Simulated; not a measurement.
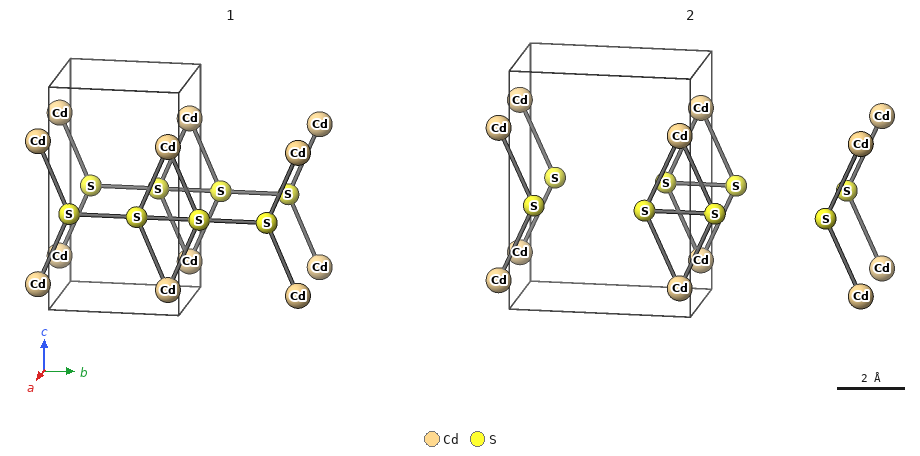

Two geometries of solid CdS (a generated structure, set up in Pmmm) (coarse preliminary run), drawn at one scale. One is the start of a relaxation, the other its converged end. A ball-and-stick model of the cell of the calculation, repeated 2 × 2 × 1 with one cell outlined, seen slightly off an axis.

All numbers below come from DFT PBE, scalar-relativistic, plane waves, PAW. (plane-wave cutoff 420 eV; k-point mesh 6 × 4 × 4; occupations gaussian; smearing width 0.1 eV; no spin polarisation; cell and atoms relaxed; force threshold 0.04 eV/Å; at most 70 steps)

**Which one is relaxed?**

Structure 2 is the relaxed one. The largest moves relative to the cell, 0.25 Å, are those of S atoms. By element the largest moves are S 0.25 Å, Cd 0.01 Å. Cell: a 3.605 → 3.529 Å (−2.1 %), b 3.980 → 5.544 Å (+39.3 %), c 6.909 → 7.389 Å (+7.0 %). Volume +45.8 %. Among the contacts that change: S–S 2.068 → 3.388 Å, S–S 1.913 → 2.155 Å, Cd–Cd 2.471 → 2.658 Å, Cd–S 2.416 → 2.599 Å. Near contacts open, among them: S–S (2.07 → 3.39 Å). Among the angles between lasting bonds that change: Cd–S–Cd 133.4° → 131.0°. The space group stays Pmmm (No. 47). Over 12 accepted moves (14 points after the start) the energy falls by 690 meV per atom. Largest force component: 2.2 eV/Å at the start, 0.011 eV/Å at the end. The pressure goes from 20.20 to 0.09 GPa. At 2 points the geometry stayed and the basis and grid were re-selected for the new cell (energy shift of 22.4 meV per atom at most each time). The run took 70 s on 1 thread of Intel(R) Xeon(R) Platinum 8488C (Sapphire Rapids) (shared host), peak memory 0.5 GiB.

Limits of the set-up: the k-point mesh may be coarse for a cell with partly filled bands.
